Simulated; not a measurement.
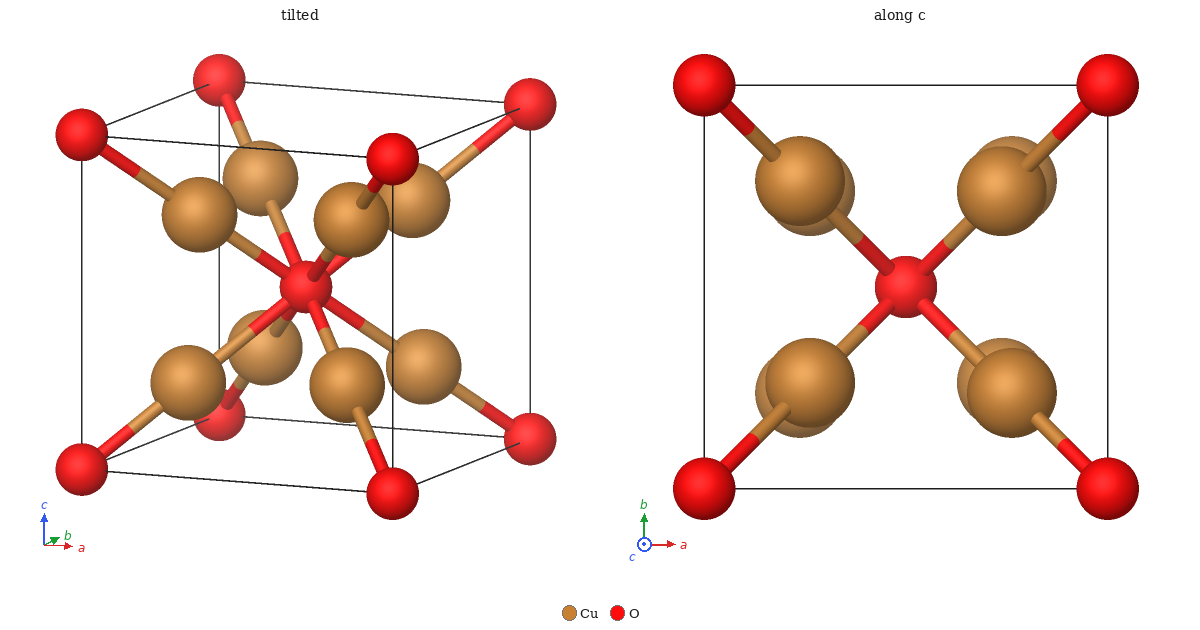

Ball-and-stick representation of a periodic structure, projected slightly off an axis and along the c axis. The frame is the conventional unit cell; atoms at its boundary are shown with their periodic copies. Cell: a = 5.06 Å, b = 5.06 Å, c = 5.06 Å, α = 90.00°, β = 90.00°, γ = 90.00°.

It goes back to a structure type filled with these elements by a generator (whether the compound takes this form wasn't checked). Earlier steps of the study may have refined or changed the cell and positions. It went into a calculation with the program.

Question: What can be read from this drawing?

Answer: Chemical formula Cu$_{4}$O. Symmetry: I-43m (No. 217), body-centred cubic lattice. Cell content 8 Cu, 2 O; Z = 2. Cu is linked to two O in a nearly linear arrangement at about 2.1 to 2.3 Å. The O atoms are each bonded to eight Cu in a distorted cubic arrangement at about 2.1 to 2.3 Å. Some metal-metal contacts may not be counted. The bonds build a three-dimensional framework.

Calculation details: DFT PBE, scalar-relativistic, plane waves, PAW; an energy cutoff of 420 eV, k-points about 0.18 Å⁻¹ apart, Gaussian smearing of 0.1 eV, no spin polarisation.

Question: Is it conducting or gapped at this level?

Answer: No gap: in this calculation bands cross the Fermi level.

Question: State the Bader charges by element.

Answer: Cu +0.25 e; O -1.00 e.

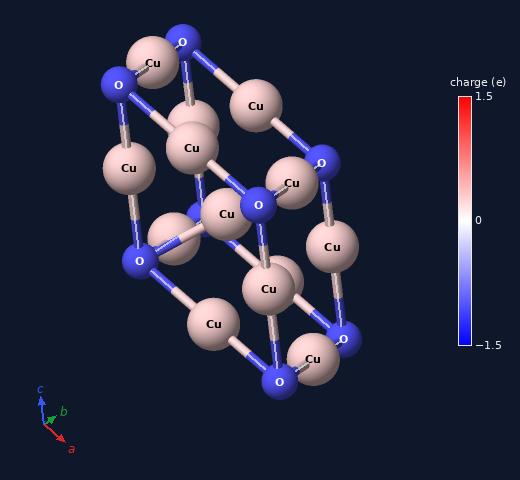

The atoms coloured by those charges. The run's cell of 5 atoms is drawn, so axes and origin can differ from the first picture.

Question: Has the structure come to rest?

Answer: Yes. All forces vanish to within 0.01 eV/Å. The pressure is 0.0 GPa, close to zero.

Cost: a run of the PBE single point behind this (5 atoms in its input) took 76 s on one thread of Intel Xeon 6975P-C (Granite Rapids), with a peak memory of 0.51 GiB. Command: `dft run input.yaml --threads 1 --pin off --max-ram 2560MiB --backend cpu --events-out ev --progress --plain --runs-dir out`. The host was shared, so the time is rough. The program was a development build.
